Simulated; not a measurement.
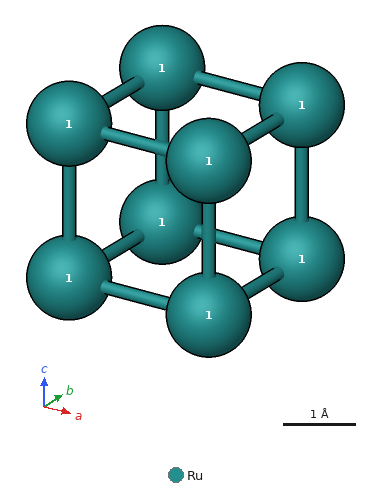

The input geometry (ball-and-stick view of the cell of the calculation, seen at an oblique angle; atoms are numbered from 1 in the order of the input).

# Single-point calculation, with input and output: Ru

System: Ru (Pm-3m, 1 atom in the cell).
Method: DFT, PBE, plane waves, PAW, no spin polarisation.

Some settings of this run were made unusual or wrong on purpose. Figures and captions count atoms from 1; the log counts them from 0 in places.

## Output
```
Warning: basis.ecutrho_ratio = 1 (ecutrho = 420 eV) is below the records' recommended 1680 eV
settings of this run that can trade accuracy for cost: basis.ecutrho_ratio < 4. Do not mix this run's numbers with those of runs without the same settings; the input reference describes each key
Engine: dft, aarch64-unknown-linux-gnu
Pseudopotentials: kind: paw
Pseudopotential: Ru, paw, valence charge 16, recommended cutoff 420 eV (normal), Ru.paw
Functional definition: PBE
  parameter kappa = 0.804
  parameter beta = 0.06672455060314922
  exchange = pbe_x(kappa = kappa, mu = beta*pi^2/3)
  correlation = pbe_c(beta = beta)
Crystal: 1 atoms, lattice volume = 12.683 Å³
Basis set: ecut = 420 eV, 251 PW (Γ), exchange–correlation on 24×24×24 points (8 copies of the dense FFT grid, shifted against one another)
Bands: 12, of which v1, the nominal top of the filled ones, is band 8 counted from 1 (7 counted from 0)
Symmetry: 48 space group operations
Space group: Pm-3m (ITA 221), of the structure as read, at distance tolerance 2.3e-5 Å
k-points: 120 of 3375
Non-local potential: Ru, projectors of the file, l = 0: 3, l = 1: 2, l = 2: 2, l = 3: 1
PAW form: soft (Blöchl's): semilocal exchange-correlation on the pseudo side does not see the compensation charge
PAW one-centre angular grid: Ru, 590 points (default); XC on 64 Gauss nodes
Initial density: superposition of atomic densities (neutral atoms: chi_scale 0, normalization atom), corrected by the library's trained network
Initial wavefunctions: pseudopotential atomic-orbital guess
Functional: x = pbe(κ = 0.804, μ = 0.2195149727645171), c = pbe(β = 0.06672455060314922)
SCF iter   1: F=—  HF=-5877.166691 eV  |F-HF|=—  |Δ(HF+E_count)|=         —  Δρ=1.26e-2  dr2=9.03e-3  ethr=1.77e-3  ⟨swp⟩=5.1  Hψ=8090  notcnv=0
preconditioner: auto → none  [metal: Δε(μ)=0.011 eV  Ē_g=12.381 eV  σ=0.100 eV  W_gap=0.03  n_scr=6 (ndim 8)  ℏωp=29.5 eV  f_vac=0.000  D(μ)=1.10/eV (n_scr^D=18)  sad-step TF]
SCF iter   2: F=—  HF=-5877.161947 eV  |F-HF|=—  |Δ(HF+E_count)|=   4.74e-3  Δρ=7.16e-3  dr2=2.91e-3  ethr=5.65e-5  ⟨swp⟩=1.1  Hψ=2417  notcnv=0
SCF iter   3: F=—  HF=-5877.161259 eV  |F-HF|=—  |Δ(HF+E_count)|=   6.89e-4  Δρ=4.16e-4  dr2=1.04e-5  ethr=1.82e-5  ⟨swp⟩=2.4  Hψ=2329  notcnv=0
SCF iter   4: F=—  HF=-5877.161158 eV  |F-HF|=—  |Δ(HF+E_count)|=   1.01e-4  Δρ=2.97e-4  dr2=7.05e-6  ethr=6.52e-8  ⟨swp⟩=3.0  Hψ=2550  notcnv=0
SCF iter   5: F=—  HF=-5877.161157 eV  |F-HF|=—  |Δ(HF+E_count)|=   1.01e-6  Δρ=1.12e-4  dr2=2.56e-7  ethr=4.41e-8  ⟨swp⟩=2.5  Hψ=2162  notcnv=0
SCF iter   6: F=-5877.161157 eV  HF=-5877.161157 eV  |F-HF|=1.37e-8  |Δ(HF+E_count)|=   2.10e-7  Δρ=1.51e-5  dr2=1.99e-8  ethr=6.25e-10  ⟨swp⟩=5.1  Hψ=6597  notcnv=0
SCF 1 converged in 6 iterations: F = -5877.161157 eV  dr2 = 1.99e-8
  greatest PAW one-centre occupation: 0.992 electrons in one spin orbital (limit 2), on the Ru atom at site 0 (counted from 0), in its partial waves of l = 0
```

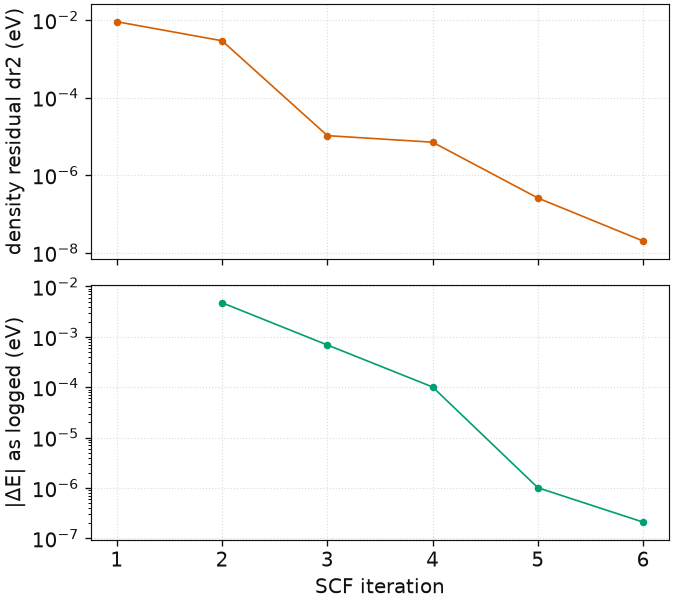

Convergence of the self-consistent field: density residual dr2 and size of the energy change against the SCF iteration. The residual falls at every step.

```
SCF converged after 6 iterations
Free energy (F): -5877.161157 eV
Harris-Foulkes:  -5877.161157 eV  (|F-HF|=1.37e-8)
Internal energy: -5877.125543 eV  (E = F + TS)
E sigma→0 (E₀):  -5877.143350 eV
Entropy (-TS):   -0.035614 eV (-35.614 meV/atom)
Fermi energy:    25.945285 eV
--- Per-component energies (eV) ---
  E_band       = -22.988782
  E_kinetic    = 525.133170
  E_local      = -1274.646695  (includes V_loc(G=0)·N_el)
  E_nonlocal   = 347.710006
  E_hartree    = 422.962639
  E_xc         = -192.905566
  E_vxc        = -242.384532  (∫ρ·V_xc dr)
  E_paw        = -3462.835303  (= ΣΔE_a)
  E_vpaw       = -224.663720  (= ΣTr[D̂ρ^β])
  E_aug_tail   = -0.057027  (compensation charges beyond the density's cutoff)
  E_ewald      = -2242.486768
  E_smearing   = -0.035614  (= −TS)
  E_closure    = 0.000000  (closes the sum)
  Σ components = -5877.161157   (vs F -5877.161157, Δ=0.00e0)
--- Forces (eV/Å), atoms counted from 1 ---
  atom   1  Ru    -0.00000000     0.00000000     0.00000000
  max |Σ_I F_I| component: 5.60e-26 eV/Å
--- Stress (GPa, compression-positive) ---
       95.407553       0.000000       0.000000
        0.000000      95.407553       0.000000
        0.000000       0.000000      95.407553
  P = ⅓ Tr σ = 95.4076 GPa (954.076 kbar)
--- Band table (eV; the first three rows and the last of 120) ---
  k-point 0: bands = ["-47.6922", "-16.6606", "-16.6606", "-16.6606", "17.4889", "18.7653", "18.7653", "28.2356", "28.2356", "28.2356", "44.0776", "44.0776"]
  k-point 1: bands = ["-47.6795", "-16.7557", "-16.6525", "-16.6525", "17.6527", "18.8057", "18.9684", "28.0213", "28.0213", "28.2516", "43.2297", "44.3993"]
  k-point 2: bands = ["-47.6432", "-17.0202", "-16.6296", "-16.6296", "18.0522", "18.9215", "19.6275", "27.4538", "27.4538", "28.2970", "41.3999", "45.2732"]
  k-point 119: bands = ["-46.8247", "-18.1102", "-18.1078", "-18.1078", "19.3851", "19.4589", "19.4589", "30.9068", "30.9068", "34.4600", "40.7602", "41.6275"]
--- Löwdin populations: 1 site ---
  site symbol       q [e]
     0     Ru     15.9399
  spilling = 0.003759 (of n_electrons = 16.000000)
settings of this run that can trade accuracy for cost: basis.ecutrho_ratio < 4. Do not mix this run's numbers with those of runs without the same settings; the input reference describes each key
```

This output came from the following input.

## Input file
```yaml
crystal:
  lattice:
    - [2.3320440668, 0.0, 0.0]
    - [0.0, 2.3320440668, 0.0]
    - [0.0, 0.0, 2.3320440668]
  atoms:
    - { symbol: Ru, position: [0.0, 0.0, 0.0] }
kpoints:
  mp_grid: { grid: [15, 15, 15] }
scf:
  occupations: { method: fermi_dirac, width: 0.1 }
  max_iter: 50
hamiltonian:
  xc: pbe
  pseudopotentials: { kind: paw }
output:
  forces: true
  stress: true
  eigenvalues: true
  populations: true
basis:
  ecutrho_ratio: 1
```

Launch command:
```bash
dft run input.yaml --threads 1 --pin off --max-ram 2048MiB --backend cpu --events-out ev --progress --plain --runs-dir out
```

## What the run reported

| quantity | value |
| --- | --- |
| outcome | converged |
| space group (tolerance 0.01 Å) | Pm-3m (221) |
| electrons treated | 16 |
| free energy | −5877.1612 eV |
| Fermi energy | 25.945 eV |
| pressure | 95.41 GPa |
| largest force (length of the vector) | under 0.001 eV/Å |
| hardware | 1 thread of Arm Neoverse V1, 24 GiB of memory available, shared host |
| wall time | 2.2 s |
| peak memory | 0.27 GiB |

## Diagnosis

This input holds a deliberate fault: a density cutoff below the usual four times the waves' (`basis.ecutrho_ratio`). The density grid cannot represent the products of the waves. The run converged all the same; its numbers are those of the faulty input and shouldn't be used. The program warns: the cutoff is below the recommended one.
